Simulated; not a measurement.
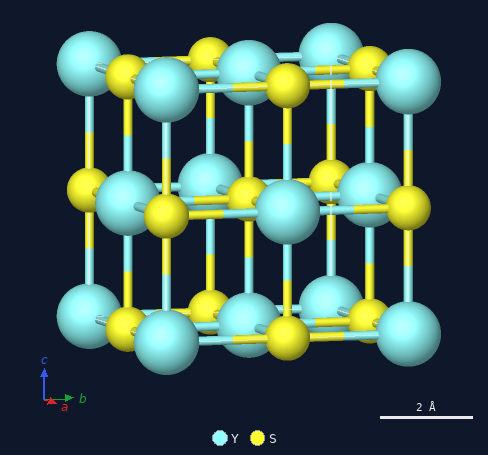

A ball-and-stick picture of a crystal structure, seen slightly off an axis. The lines enclose the conventional unit cell; boundary atoms appear with their images. Cell: a = 5.53 Å, b = 5.53 Å, c = 5.53 Å, α = 90.00°, β = 90.00°, γ = 90.00°.

It goes back to a structure as deposited in the Crystallography Open Database. Earlier steps of the study, as a rule a relaxation of our own, may have changed the cell and positions, so they can lie some per cent off the listed ones. A calculation with the program used it as input.

Explain the picture.

Answer. The structure is one of YS. It belongs to space group Fm-3m (No. 225) and has a face-centred cubic lattice. It belongs to the family called rock salt (NaCl type). The cell holds 8 atoms (4 Y, 4 S), Z = 4. Around each Y lie six S in an octahedral arrangement at about 2.8 Å. The S atoms are each bonded to six Y in an octahedral arrangement at about 2.8 Å. The bonds build a three-dimensional framework.

Theory: DFT r2SCAN, scalar-relativistic, plane waves, PAW. Numerical settings: a basis cut at 500 eV, k-points about 0.11 Å⁻¹ apart, Gaussian smearing of 0.1 eV, no spin polarisation.

Metal or not?

Answer. A metal: bands cross the Fermi level.

What are the atomic charges by Bader's partition?

Answer. Y +1.73 e; S -1.73 e.

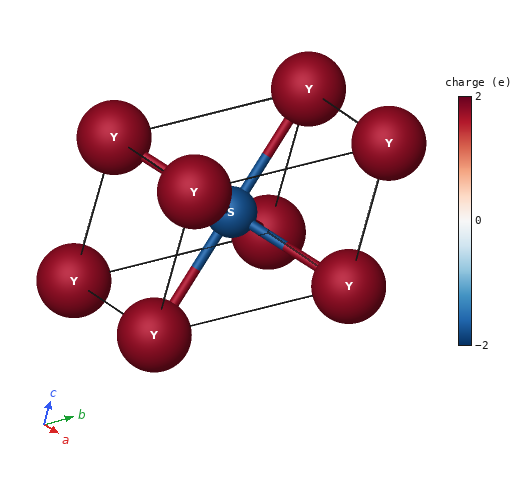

The atoms coloured by those charges. The run's cell of 2 atoms is drawn, so axes and origin can differ from the first picture.

Are forces and stress small enough to call this relaxed?

Answer. Yes. All forces vanish to within 0.01 eV/Å. The pressure is -0.2 GPa, so the cell would contract.

The r2SCAN single point behind this (2 atoms in its input) took 35 s of wall time on one thread of Intel Xeon at 2.7 GHz, with a peak memory of 0.56 GiB. Launch command: `dft run input.yaml --threads 1 --pin off --max-ram 2560MiB --backend cpu --events-out ev --progress --plain --runs-dir out`. The host was shared, so the time is rough. The program was a development build.
